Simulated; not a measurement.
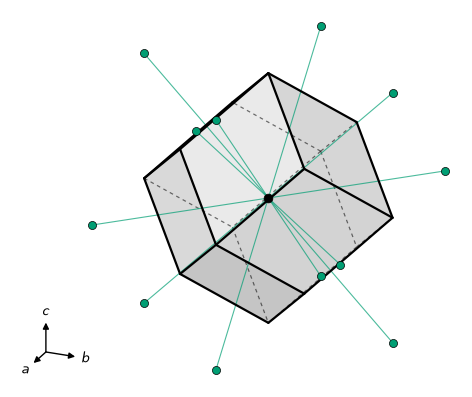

The Wigner–Seitz cell of the crystal's lattice, with lines to the lattice points that define its faces. Crystal: GaN, the end point of a relaxation with DFT, PBE, plane waves, PAW; the starting structure was generated, so it need not be a known form of this composition. Symmetry computed with spglib at a tolerance of 0.002 Å; standard conventional cell.

a = 4.548 Å, b = 4.548 Å, c = 4.548 Å, α = 90.00°, β = 90.00°, γ = 90.00°; space group F-43m (No. 216).

> Which of Fedorov's five parallelohedra is it?

A rhombic dodecahedron: 12 faces (12 with 4 edges), 24 edges, 14 vertices. Its volume is that of the primitive cell, 23.5 Å³.

> Which lattice vectors do the faces bisect?

```
      example  length (Å)  faces  edges of each  area (Å²)
1/2 a + 1/2 b        3.22     12              4        3.7
```

The PBE relaxation behind this (2 atoms in its input) needed 5.4 s of wall time on 4 threads of Arm Neoverse V1, with a peak memory of 0.32 GiB. The host was shared, and the program was a development build.
